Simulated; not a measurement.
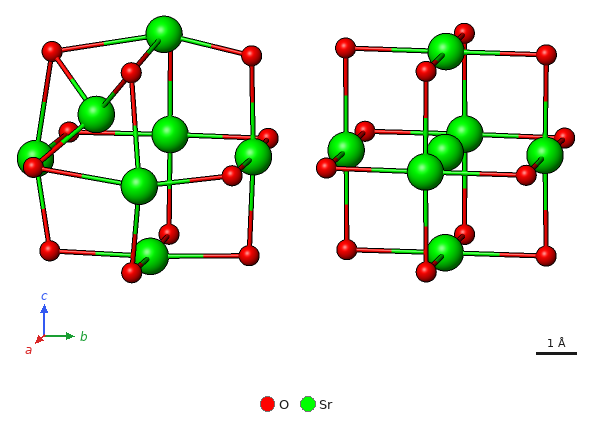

Two geometries of a defect cell of composition O$_{31}$Sr$_{33}$ (cell charge +3), drawn at one scale. One is the start of a relaxation, the other its converged end. Style: ball-and-stick. Shown: the atoms within 4.2 Å of the atom that moves most (axes of the cell of the calculation (origin shifted)), slightly off an axis.

These are results of DFT, PBEsol, PAW, plane waves, not measurements. (plane-wave cutoff 420 eV; k-point mesh 1 × 1 × 1; mesh shifted by (0.25, 0.25, 0.25); collinear spin; atoms relaxed in a fixed cell; force threshold 0.03 eV/Å; at most 80 steps)

Question: Which geometry has the lower energy?

Answer: The left one is the relaxed one. The largest move is that of a Sr atom, 1.97 Å along [1 −1 1]. By element the largest moves are Sr 1.97 Å, O 0.14 Å. The cell doesn't change. Near-neighbour distances that change, for instance: Sr–Sr 2.557 → 4.147 Å, Sr–Sr 2.590 → 4.146 Å, O–Sr 3.639 → 2.239 Å, O–Sr 3.617 → 2.240 Å. New near contacts form, among them: O–Sr (3.59 → 2.24 Å), O–Sr (3.62 → 2.24 Å), O–Sr (3.64 → 2.24 Å). The energy falls by 9.656 eV per cell of the calculation in 19 geometry steps. Largest force component: 5.8 eV/Å at the start, 0.0027 eV/Å at the end. The run took 34 s on 1 × NVIDIA GB300 Max-Q with 8 threads of Arm Neoverse-V2, peak memory 2 GiB.

Limits of the set-up: the cell is charged, on a uniform background, and energies carry no finite-size correction.
